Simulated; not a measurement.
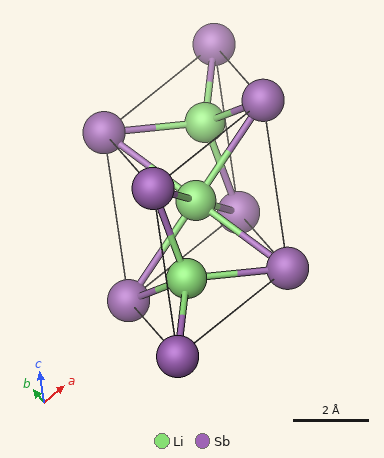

Structure drawing (ball-and-stick), viewed slightly off an axis. The parallelepiped is the simulation cell.

```yaml
crystal:
  lattice:
    - [0.00000, 3.27618, 3.27618]
    - [3.27618, 0.00000, 3.27618]
    - [3.27618, 3.27618, 0.00000]
  atoms:
    - { symbol: Li, position: [0.25000, 0.25000, 0.25000] }
    - { symbol: Li, position: [0.75000, 0.75000, 0.75000] }
    - { symbol: Li, position: [0.50000, 0.50000, 0.50000] }
    - { symbol: Sb, position: [0.00000, 0.00000, 0.00000] }
```

Calculation details: unnamed code, DFT PBE, scalar-relativistic, plane waves, PAW; a plane-wave cutoff of 420 eV, k-grid 8×8×8, Gaussian smearing of 0.02 eV, no spin polarisation.

What does a Bader analysis give?

Answer. Li +0.84 e; Sb -2.51 e. The transfer is large, as in an ionic solid.

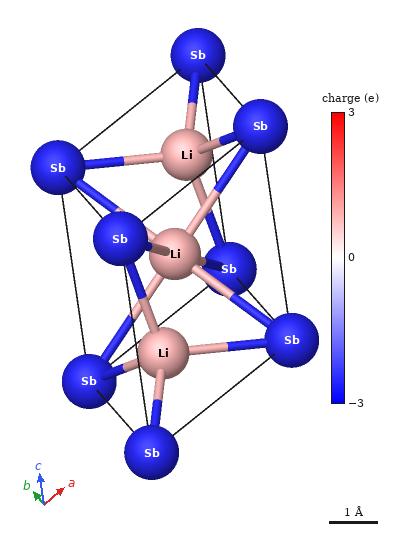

The atoms coloured by those charges.

The model was built from a structure as deposited in the Crystallography Open Database. Earlier steps of the study may have refined or changed the cell and positions. An electronic-structure calculation with the program was run on it.

Timing: the PBE single point behind this (4 atoms in its input) took 30 s of wall time on one thread of Arm Neoverse V1, with a peak memory of 0.34 GiB. Launch command: `dft run input.yaml --threads 1 --pin off --max-ram 2048MiB --backend cpu --events-out ev --progress --plain --runs-dir out`. The host was shared, so the time is rough. The program was a development build.
